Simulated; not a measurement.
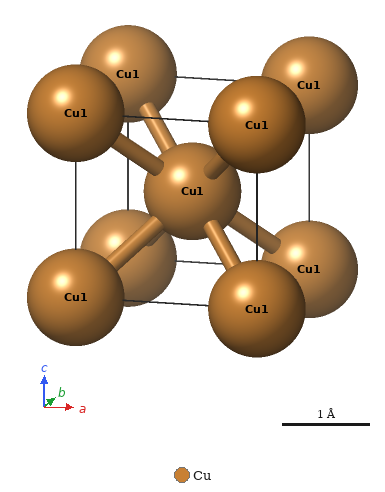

The structure (ball-and-stick view of the cell 2 times as large as that of the calculation, set on its symmetry axes, seen slightly off an axis; atoms are numbered from 1 in the order of the input). Near neighbours in the crystal (not all of them lie inside the picture): Cu has 8 Cu at 1.89 Å.

## Two runs on Cu

System: Cu (Im-3m, 1 atom in the cell).
Method of run 1: DFT, PBE, all-electron LAPW, scalar-relativistic, no spin polarisation.

Its volume is 0.43 times that of the source entry. Text and figures count atoms from 1; the logs count them from 0 in places.

## Input file, run 1
```yaml
crystal:
  lattice:
    - [-1.0888450767, 1.0888450767, 1.0888450767]
    - [1.0888450767, -1.0888450767, 1.0888450767]
    - [1.0888450767, 1.0888450767, -1.0888450767]
  atoms:
    - { symbol: Cu, position: [0.0, 0.0, 0.0] }
kpoints:
  mp_grid: { grid: [18, 18, 18] }
  band_path:
    path:
      - [0.0, 0.0, 0.0]
      - [0.5, -0.5, 0.5]
      - [0.0, 0.0, 0.5]
      - [0.0, 0.0, 0.0]
      - [0.25, 0.25, 0.25]
      - [0.5, -0.5, 0.5]
      - [0.25, 0.25, 0.25]
      - [0.0, 0.0, 0.5]
    npoints: 8
scf:
  occupations: { method: fermi_dirac, width: 0.1 }
hamiltonian:
  xc: pbe
  pseudopotentials: { kind: all_electron, lapw: { basis_error: 0.001 } }
output:
  forces: true
  stress: true
  eigenvalues: true
  populations: true
  dos: { projected: true, de: 0.2, e_range: [-14, 8] }
```

Launched with:
```bash
dft run input.yaml --threads 1 --pin off --max-ram 2048MiB --backend cpu --events-out ev --progress --plain --runs-dir out
```

Hardware: 1 thread of Intel Xeon (Granite Rapids), 64 GiB of memory available, shared host.

## Output, shortened to warnings, some set-up lines, iterations and results (run 1)
```
Basis set: ecut = 590.9018758877961 eV, 177 PW (Γ), exchange–correlation at level 2
Symmetry: 48 space group operations
k-points: 195 of 5832
Initial density: superposition of atomic densities (chi_scale 0.1, normalization cell)
[...]
SCF iter   1: F=—  HF=-45025.840999 eV  |F-HF|=—  |Δ(HF+E_count)|=         —  Δρ=1.00e-1  dr2=1.62e-1  ethr=8.47e-4  ⟨swp⟩=2.3  Hψ=19018  notcnv=0
SCF iter   2: F=—  HF=-45025.578039 eV  |F-HF|=—  |Δ(HF+E_count)|=   2.63e-1  Δρ=3.87e-3  dr2=1.56e-4  ethr=8.17e-7  ⟨swp⟩=3.0  Hψ=14366  notcnv=0
SCF iter   3: F=—  HF=-45025.461204 eV  |F-HF|=—  |Δ(HF+E_count)|=   1.17e-1  Δρ=2.13e-2  dr2=7.20e-3  ethr=8.17e-7  ⟨swp⟩=3.1  Hψ=9530  notcnv=0
SCF iter   4: F=—  HF=-45025.455235 eV  |F-HF|=—  |Δ(HF+E_count)|=   5.97e-3  Δρ=2.47e-3  dr2=9.08e-5  ethr=8.17e-7  ⟨swp⟩=3.0  Hψ=8208  notcnv=0
SCF iter   5: F=—  HF=-45025.455243 eV  |F-HF|=—  |Δ(HF+E_count)|=   7.47e-6  Δρ=1.43e-4  dr2=2.54e-7  ethr=4.78e-7  ⟨swp⟩=2.0  Hψ=7132  notcnv=0
SCF iter   6: F=-45025.455243 eV  HF=-45025.455243 eV  |F-HF|=4.29e-10  |Δ(HF+E_count)|=   1.87e-7  Δρ=8.55e-6  dr2=7.57e-10  ethr=1.34e-9  ⟨swp⟩=2.1  Hψ=7167  notcnv=0
SCF 1 converged in 6 iterations: F = -45025.455243 eV  dr2 = 7.57e-10
NSCF: frozen V_eff on 57 k-points
SCF converged after 6 iterations
Free energy (F): -45025.455243 eV
Harris-Foulkes:  -45025.455243 eV  (|F-HF|=4.29e-10)
Internal energy: -45025.451408 eV  (E = F + TS)
E sigma→0 (E₀):  -45025.453325 eV
Entropy (-TS):   -0.003835 eV (-3.835 meV/atom)
Fermi energy:    44.965359 eV
--- Per-component energies (eV) ---
  E_band       = 85.791769
  E_kinetic    = 45888.432558
  E_xc         = -1853.989506
  E_electrostatic = -89059.894461  (all electrons and nuclei)
  E_smearing   = -0.003835  (= −TS)
  E_closure    = 0.000000  (closes the sum)
  E_atoms      = -45030.532457  (free atoms, spherical and without spin; not in F)
  Σ components = -45025.455243   (vs F -45025.455243, Δ=0.00e0)
  Basis errors (estimates in eV, not in F): energy 2.6e-4 per atom: plane waves 2.3e-4 (1.2e-4 summed), levels above the bands 2.5e-158, relativity 3.8e-8, radial functions 2.0e-5, core shells 3.7e-7; eigenvalues (radial functions only) 3.7e-5; not estimated: angular momenta, meshes, grids; target …
--- Forces (eV/Å), atoms counted from 1 ---
  atom   1  Cu    -0.00000000     0.00000000    -0.00000000
  max |Σ_I F_I| component: 1.84e-30 eV/Å
--- Stress (GPa, compression-positive) ---
      926.479568      -0.000000       0.000000
       -0.000000     926.479568      -0.000000
        0.000000      -0.000000     926.479568
  P = ⅓ Tr σ = 926.4796 GPa (9264.796 kbar)
--- Löwdin populations: 1 site ---
  site symbol       q [e]
     0     Cu     28.8268
  spilling = 0.005974 (of n_electrons = 29.000000)
```

The input of run 2 differs as follows (lines with − go, lines with + come):
```diff
-  pseudopotentials: { kind: all_electron, lapw: { basis_error: 0.001 } }
+  pseudopotentials: { kind: paw }
```

Predict how the results change.

The total energies belong to different models, so their difference says nothing on which is more stable or more accurate. The pressure goes from 926.48 to 923.25 GPa. The number of SCF iterations is the same. The plane waves at Γ go from 177 to 87.

## Output, shortened to warnings, some set-up lines, iterations and results (run 2)
```
Basis set: ecut = 420 eV, 87 PW (Γ), exchange–correlation on 30×30×30 points (8 copies of the dense FFT grid, shifted against one another)
Symmetry: 48 space group operations
k-points: 195 of 5832
Initial density: superposition of atomic densities (neutral atoms: chi_scale 0, normalization atom), corrected by the library's trained network
[...]
SCF iter   1: F=—  HF=-6616.362541 eV  |F-HF|=—  |Δ(HF+E_count)|=         —  Δρ=8.56e-2  dr2=1.46e-1  ethr=1.77e-3  ⟨swp⟩=5.1  Hψ=15033  notcnv=0
SCF iter   2: F=—  HF=-6616.355503 eV  |F-HF|=—  |Δ(HF+E_count)|=   7.04e-3  Δρ=2.58e-2  dr2=1.67e-2  ethr=7.68e-4  ⟨swp⟩=2.6  Hψ=6324  notcnv=0  defer=61
SCF iter   3: F=—  HF=-6616.344626 eV  |F-HF|=—  |Δ(HF+E_count)|=   1.09e-2  Δρ=1.40e-2  dr2=3.46e-3  ethr=8.77e-5  ⟨swp⟩=2.2  Hψ=5203  notcnv=0  defer=61
SCF iter   4: F=—  HF=-6616.353238 eV  |F-HF|=—  |Δ(HF+E_count)|=   8.61e-3  Δρ=2.77e-4  dr2=1.74e-6  ethr=1.82e-5  ⟨swp⟩=2.2  Hψ=4971  notcnv=0  defer=61
SCF iter   5: F=—  HF=-6616.353258 eV  |F-HF|=—  |Δ(HF+E_count)|=   1.99e-5  Δρ=4.43e-5  dr2=3.75e-8  ethr=9.16e-9  ⟨swp⟩=2.3  Hψ=4754  notcnv=0  defer=61
SCF iter   6: F=-6616.353258 eV  HF=-6616.353258 eV  |F-HF|=2.22e-9  |Δ(HF+E_count)|=   5.77e-7  Δρ=5.56e-6  dr2=4.91e-10  ethr=1.97e-10  ⟨swp⟩=6.6  Hψ=13300  notcnv=0
SCF 1 converged in 6 iterations: F = -6616.353258 eV  dr2 = 4.91e-10
NSCF: frozen V_eff on 57 k-points
SCF converged after 6 iterations
Free energy (F): -6616.353258 eV
Harris-Foulkes:  -6616.353258 eV  (|F-HF|=2.22e-9)
Internal energy: -6616.349425 eV  (E = F + TS)
E sigma→0 (E₀):  -6616.351342 eV
Entropy (-TS):   -0.003833 eV (-3.833 meV/atom)
Fermi energy:    45.304479 eV
--- Per-component energies (eV) ---
  E_band       = 92.272673
  E_kinetic    = 321.126703
  E_local      = -2425.779594  (includes V_loc(G=0)·N_el)
  E_nonlocal   = 413.048600
  E_hartree    = 1187.736261
  E_xc         = -98.070915
  E_vxc        = -127.161354  (∫ρ·V_xc dr)
  E_paw        = -1670.880793  (= ΣΔE_a)
  E_vpaw       = -464.433268  (= ΣTr[D̂ρ^β])
  E_aug_tail   = 0.000401  (compensation charges beyond the density's cutoff)
  E_ewald      = -4343.530088
  E_smearing   = -0.003833  (= −TS)
  E_closure    = 0.000000  (closes the sum)
  Σ components = -6616.353258   (vs F -6616.353258, Δ=0.00e0)
--- Forces (eV/Å), atoms counted from 1 ---
  atom   1  Cu    -0.00000000     0.00000000    -0.00000000
  max |Σ_I F_I| component: 4.93e-32 eV/Å
--- Stress (GPa, compression-positive) ---
      923.250946       0.000000      -0.000000
       -0.000000     923.250946       0.000000
        0.000000       0.000000     923.250946
  P = ⅓ Tr σ = 923.2509 GPa (9232.509 kbar)
--- Löwdin populations: 1 site ---
  site symbol       q [e]
     0     Cu     18.8167
  spilling = 0.009648 (of n_electrons = 19.000000)
```

## The two runs side by side

```tsv
quantity	run 1	run 2
outcome	converged	converged
free energy per atom (eV)	−45025.4552	−6616.3533
energy per atom, smearing taken to zero (eV)	−45025.4533	−6616.3513
pressure (GPa)	926.48	923.25
largest force (eV/Å)	0.000	0.000
SCF iterations	6	6
irreducible k-points	195	195
plane waves at Γ	177	87
wall time (shared host)	9.2 s	1.2 s
```

For run 1: The cell is under a pressure of 926 GPa at this level, so it is not at its volume of zero pressure. For run 2: The cell is under a pressure of 923 GPa at this level, so it is not at its volume of zero pressure.
